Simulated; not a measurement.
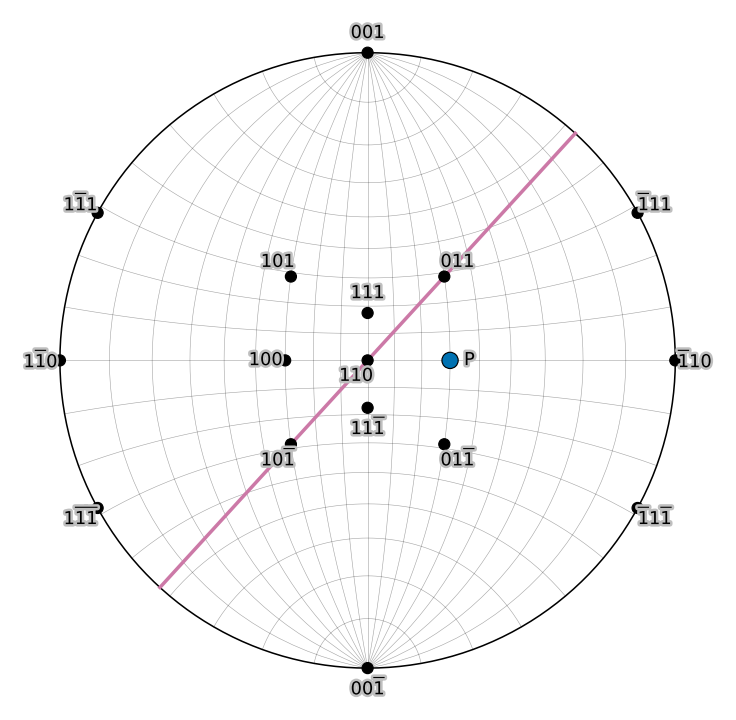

Crystal: AlP, the input geometry of an electronic-structure calculation (not necessarily at equilibrium); the starting structure was generated, so it need not be a known form of this composition. Stereographic projection of plane normals (upper hemisphere) centred on (1 1 0). Symmetry computed with spglib at a tolerance of 0.002 Å; standard conventional cell.

a = 3.599 Å, b = 3.599 Å, c = 5.701 Å, α = 90.00°, β = 90.00°, γ = 120.00°.

### Index the pole marked P.

P is (0 1 0), in four indices (0 1 −1 0), 30.0° from the centre.

### Which zone does the coloured great circle trace?

The zone [1 −1 1]: its poles satisfy h − k + l = 0.

### What is the angle between the normals of (1 1 −1) and (−1 1 −1), and what are their d_hkl = 1/|g|?

81.7°; d = 1.716 Å and 2.735 Å.

Timing: a run of the HSE06 single point behind this (4 atoms in its input) needed 13 s on 4 threads of Arm Neoverse N1, with a peak memory of 0.81 GiB. The host was shared with other jobs. The program was a development build.
